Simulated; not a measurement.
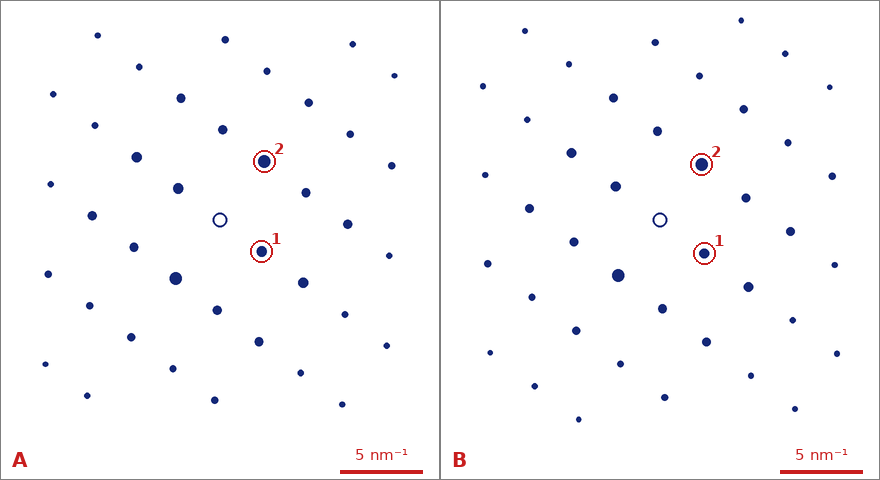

Kinematic electron diffraction patterns (200 kV, B = 0.5 Å², same scale) along [1-10] of the run's own cell, for the start and the end of one relaxation of Li2In with the program, DFT PBE, scalar-relativistic, plane waves, PAW. k mesh 12×12×14. The start is a generated model structure, and the relaxation ends in the nearest stationary point of its symmetry, not necessarily the ground state. Spot 1 is 0 0 -1 and spot 2 is 1 1 0 in both.

Start structure:

```
Li In
1.0
     4.43663    0.00000    0.00000
    -2.21831    3.84223    0.00000
     0.00000    0.00000    3.12056
Li In
2 1
Direct
  0.33333 0.66667 0.50000
  0.66667 0.33333 0.50000
  0.00000 0.00000 0.00000
```

Q: Which pattern belongs to the start structure, and which to the relaxed one?

A: A is the start: its cell gives d(1) = 3.121 Å, d(2) = 2.218 Å and an angle of 90.0°. B is the relaxed structure, with d(1) = 2.938 Å (-5.8 %), d(2) = 2.349 Å (+5.9 %) and 90.0°.

Q: Summarise the relaxation behind the change.

A: The volume changed by +5.6 % to 18.73 Å³ an atom; the fractional coordinates hardly changed; the space group stayed P6/mmm (No. 191); the free energy fell by 38 meV an atom. Relaxed cell: a = 4.699 Å, b = 4.699 Å, c = 2.938 Å, α = 90.00°, β = 90.00°, γ = 120.00°.

The PBE cell relaxation behind this (3 atoms in its input) took 82 s on one thread of AMD EPYC 7R43 (Zen 3), with a peak memory of 0.46 GiB. Command: `dft run input.yaml --threads 1 --pin off --max-ram 2560MiB --backend cpu --events-out ev --progress --plain --runs-dir out`. The host was shared with other jobs. The program was a development build.
